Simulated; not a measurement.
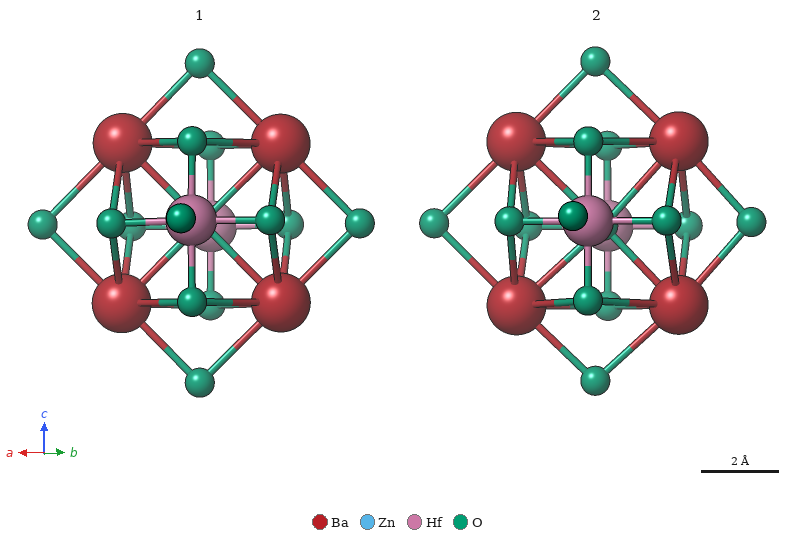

Two geometries of a defect cell of composition Ba$_{8}$ZnHf$_{7}$O$_{24}$ (cell charge −1), drawn at one scale. One is the start of a relaxation, the other its converged end. The picture is a ball-and-stick view of the atoms within 4.2 Å of the atom that moves most (axes of the larger cell on standard axes (2 times the calculation's cell)), seen from a free direction.

Theory: DFT, PBEsol, PAW, plane waves. Settings: plane-wave cutoff 420 eV; k-point mesh 1 × 1 × 1; mesh shifted by (0.25, 0.25, 0.25); collinear spin; atoms relaxed in a fixed cell; force threshold 0.03 eV/Å; at most 80 steps.

Q: Which one is relaxed?

A: Structure 2 is the relaxed one. An O atom moves most: 0.16 Å roughly along [−2 2 −3]. By element the largest moves are O 0.16 Å, Ba 0.10 Å, Hf 0.05 Å, Zn 0.03 Å. The lattice vectors keep their values. Near-neighbour distances that change, for instance: Ba–O 2.929 → 3.161 Å, Ba–O 2.912 → 3.111 Å, Ba–O 2.947 → 3.117 Å, Ba–O 2.921 → 3.050 Å. Among the angles between lasting bonds that change: Hf–O–Hf 178.3° → 171.5°, Ba–O–Hf 89.3° → 94.9°, Ba–O–Ba 179.2° → 174.2°. After 6 geometry steps the energy has fallen by 0.503 eV per cell of the calculation. Largest force component: 0.98 eV/Å at the start, 0.01 eV/Å at the end.

Limits of the set-up: the periodic images lie only 8.3 Å apart, so the values are limited by the cell's size; the cell is charged, on a uniform background, and energies carry no finite-size correction.

Time and hardware: the PBEsol relaxation behind this (40 atoms in its input) needed 9 s of wall time on one NVIDIA GB200 GPU, with 8 threads of Arm Neoverse V2. Launch command: `dft run in.yaml --threads 8 --pin off --max-ram 118750MiB --runs-dir r --events-out ev --progress --plain --backend cuda --devices 0, --max-vram 170GiB`. The host was shared, and the program was a development build.
